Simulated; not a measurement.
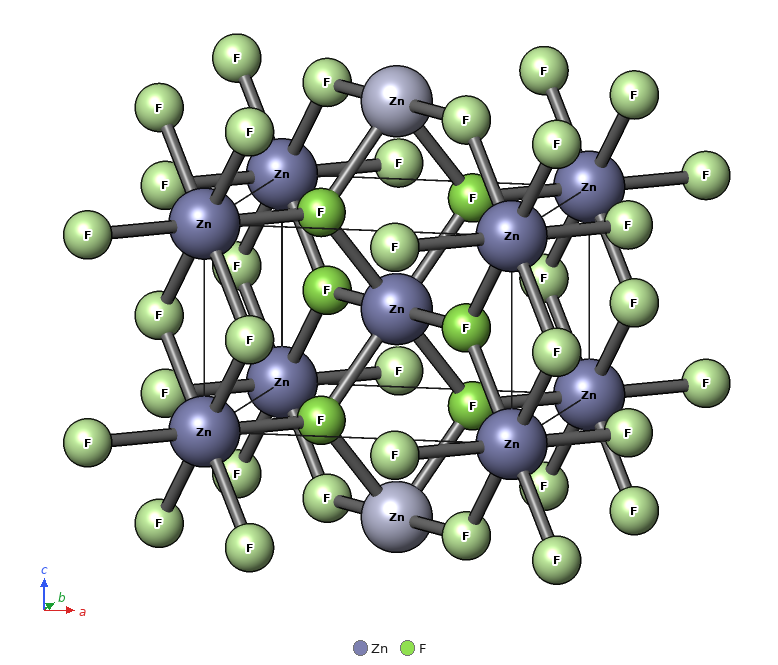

An orthographic ball-and-stick view of the structure, slightly off an axis. The wireframe shows the conventional unit cell. Atoms of adjacent cells appear where they bond to atoms in the box, in fainter colours.

ZnF₂, rutile, space group P4_2/mnm (No. 136), a = 4.703 Å, b = 4.703 Å, c = 3.127 Å, α = 90.00°, β = 90.00°, γ = 90.00°. Starting structure: a structure type filled with these elements by a generator (whether the compound takes this form wasn't checked). Earlier steps of the study may have refined or changed the cell and positions. The program was used for an electronic-structure calculation on it.

This one geometry was computed with an electronic-structure code (DFT, plane waves, PAW) at four levels of theory: HSE06, PBE0, PBE and r2SCAN. It was relaxed beforehand with r2SCAN.

**Which level gives the highest pressure at this volume, and what does that say about its equilibrium volume?**

Highest: PBE (6.4 GPa), which points to the largest equilibrium volume. Lowest, with the smallest volume: r2SCAN (0.0 GPa). Levels within 0.5 GPa of each other can't be told apart.

**How does the band gap change with the level of theory?**

PBE: a gap of 3.58 eV, direct; r2SCAN: a gap of 4.28 eV, direct; HSE06: a gap of 6.16 eV, indirect; PBE0: a gap of 6.90 eV, indirect.

**Collect the results in a table.**

| level | cutoff (eV) | k-mesh of the run's cell | gap (eV) | pressure (GPa) |
| --- | --- | --- | --- | --- |
| HSE06 | 420 | 4×4×6 | 6.16 | 2.3 |
| PBE0 | 420 | 4×4×6 | 6.90 | 2.1 |
| PBE | 420 | 6×6×8 | 3.58 | 6.4 |
| r2SCAN | 500 | 6×6×8 | 4.28 | 0.0 |

Gaps are taken on the k-mesh or band path of each run.

Wall times with 6 atoms in the input: PBE band structure, 3.5 s on 2 threads; r2SCAN single point, 5.3 s on 2 threads; PBE0 single point, 75 s on one NVIDIA H100 GPU, with 2 threads; HSE06 single point, 90 s on one NVIDIA H100 GPU, with 2 threads. They ran on 2 threads of AMD EPYC 7R13 (Zen 3), plus one NVIDIA H100 GPU for 2 of the runs. This isn't a like-for-like benchmark. The hosts were shared, so the times are rough. The program was a development build.
